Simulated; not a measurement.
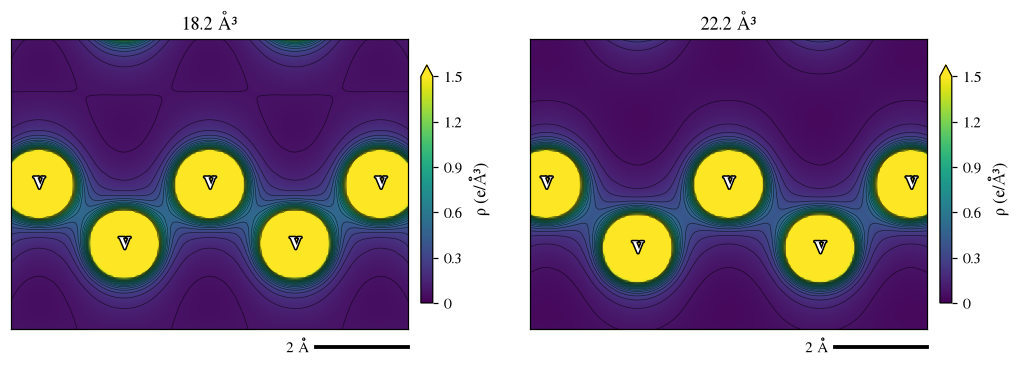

V. The valence electron density of cells scaled evenly to different volumes (given per atom above each panel), on the (11̄0) plane of each (indices in the axes of the cell below), at one length scale and on one colour scale.

A generated structure, not necessarily the stable one; computed without spin polarisation.

Method: DFT, BLYP, plane waves (420 eV) with PAW, scalar-relativistic.

Core electrons are frozen (PAW), and the valence fields are smoothed inside the atomic spheres.

The largest cell:

```
CELL_PARAMETERS angstrom
0.00000 2.80964 2.80964
2.80964 0.00000 2.80964
2.80964 2.80964 0.00000
ATOMIC_POSITIONS crystal
V 0.12500 0.12500 0.12500
V 0.87500 0.87500 0.87500
```

| volume (Å³/atom) | V–V contact in the plane (Å) | ρ at its midpoint (e/Å³) | 
| --- | --- | --- |
| 18.22 | 2.279 | 0.497 | 
| 19.80 | 2.343 | ? | 
| 22.18 | 2.433 | 0.404 | 

> Estimate the missing row, and compare with the calculation.

Over the known rows ln ρ falls by 1.35 per Å of V–V distance (the line through the two), which gives 0.456 e/Å³ at 2.343 Å; the calculation gives 0.453 e/Å³.

Run times: 3 timed runs behind this (inputs of 2 atoms) needed 3.8 to 5.2 s of wall time each, on 2 threads (processor not recorded). The program was a development build.
